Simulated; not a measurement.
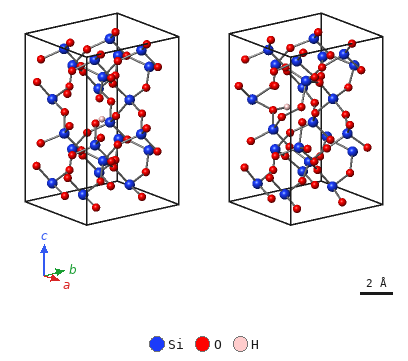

Two geometries of a defect cell of composition Si23O48H (cell charge −1), drawn at one scale. One is the start of a relaxation, the other its converged end. The picture is a ball-and-stick view of the cell of the calculation (origin shifted), seen slightly off an axis.

Level of theory: DFT, PBEsol, PAW, plane waves. Set-up: plane-wave cutoff 420 eV; k-point mesh 1 × 1 × 1; mesh shifted by (0.25, 0.25, 0.25); no spin polarisation; atoms relaxed in a fixed cell; force threshold 0.03 eV/Å; at most 80 steps.

Q: Which of the two is the end point?

A: The right one is the relaxed one. Over 43 geometry steps the energy falls by 7.366 eV per cell of the calculation. Largest force component: 4.3 eV/Å at the start, 0.028 eV/Å at the end. The atom that moves furthest is the H atom (1.56 Å along [−3 −2 1]). By element the largest moves are H 1.56 Å, O 1.32 Å, Si 0.57 Å. The cell stays as it was. Among the contacts that change: O–Si 3.575 → 1.732 Å, H–O 2.416 → 0.991 Å, O–O 2.618 → 1.475 Å, O–Si 3.535 → 2.475 Å. New near contacts form: H–O (2.42 → 0.99 Å), O–O (2.62 → 1.48 Å), O–Si (3.58 → 1.73 Å). Bond angles that change, for instance: Si–O–Si 147.4° → 92.1°, O–Si–O 110.6° → 80.1°, O–Si–O 108.9° → 79.8°. The run may lie on a higher electronic state than the lowest, so the end point isn't shown to be the ground-state structure. The run took 2.1 min on 1 × NVIDIA GB300 with 8 threads of Arm Neoverse-V2, peak memory 2 GiB.

Limits of the set-up: the cell is charged, on a uniform background, and energies carry no finite-size correction.
